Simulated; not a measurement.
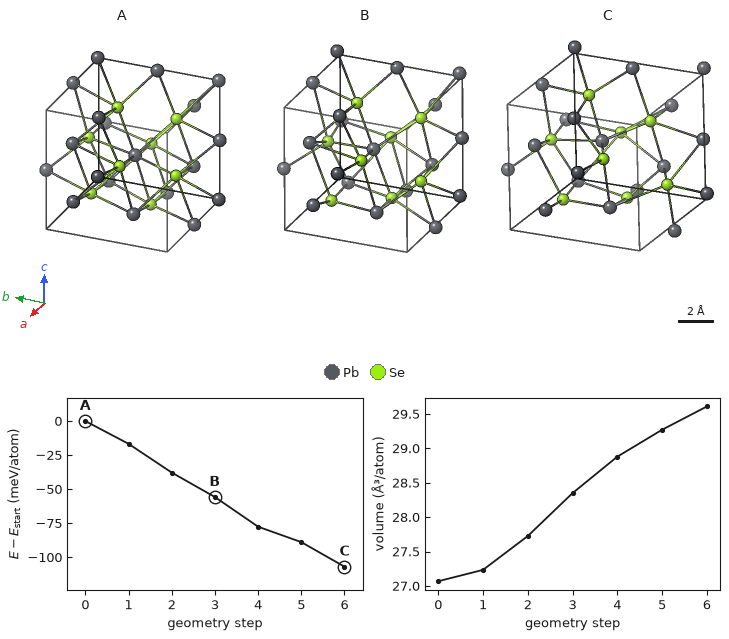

Frames of a relaxation of crystalline PbSe (built on the CsCl type) (coarse preliminary run), marked on the history of the run. Style: ball-and-stick. Shown: the cell of the calculation, from a free direction.

Case: atoms moved at random (sigma 0.1 Å), then relaxed.

Computed with an electronic-structure code, DFT PBE, scalar-relativistic, plane waves, PAW. Set-up: plane-wave cutoff 420 eV; k-point mesh 4 × 4 × 4; occupations gaussian; smearing width 0.05 eV; no spin polarisation; cell and atoms relaxed; force threshold 0.02 eV/Å; at most 80 steps.

Q: What happens along the run?

A: The run was cut off at its time limit before it had confirmed the relaxation, so the last structure need not be the relaxed one. Over 6 geometry steps the energy falls by 107 meV per atom. Largest force component: 0.57 eV/Å at the start, 0.24 eV/Å at the end. Pressure: 0.39 GPa at the start and 0.20 GPa at the end. The largest move relative to the cell is that of a Se atom, 0.90 Å roughly along [0 −1 −1]. Largest moves by element: Se 0.90 Å, Pb 0.76 Å. The volume changes by +9.4 %, with a 7.566 → 7.813 Å (+3.3 %), b 7.566 → 7.782 Å (+2.9 %), c 7.566 → 7.952 Å (+5.1 %), α 90.0° → 87.3°, β 90.0° → 89.6°, γ 90.0° → 78.8°. Some distances before and after: Pb–Se 3.238 → 4.942 Å, Pb–Se 3.281 → 4.570 Å, Pb–Se 3.359 → 4.581 Å, Pb–Se 3.346 → 4.421 Å. Bond angles that change, for instance: Pb–Se–Pb 66.5° → 88.4°, Se–Pb–Se 106.2° → 126.4°, Se–Pb–Se 69.6° → 88.3°. The space group stays P1 (No. 1). Cost: 26 min on 2 threads of Arm Neoverse V2 (shared host), peak memory 2 GiB. From step 0 to 3: a Se atom moves most (0.55 Å), volume +4.7 %, energy −55.8 meV per atom. From step 3 to 6: a Se atom moves most (0.56 Å), volume +4.4 %, energy −51.1 meV per atom.

```tsv
step	E − E(0), meV/atom	largest force component, eV/Å	pressure, GPa	volume, Å³/atom
0	0.00	0.5655	0.39	27.069
1	-16.69	0.2533	0.15	27.234
2	-37.79	0.2997	0.10	27.726
3	-55.77	0.3290	0.18	28.349
4	-77.54	0.1525	0.10	28.879
5	-88.86	0.2788	0.47	29.270
6	-106.88	0.2434	0.20	29.609
```
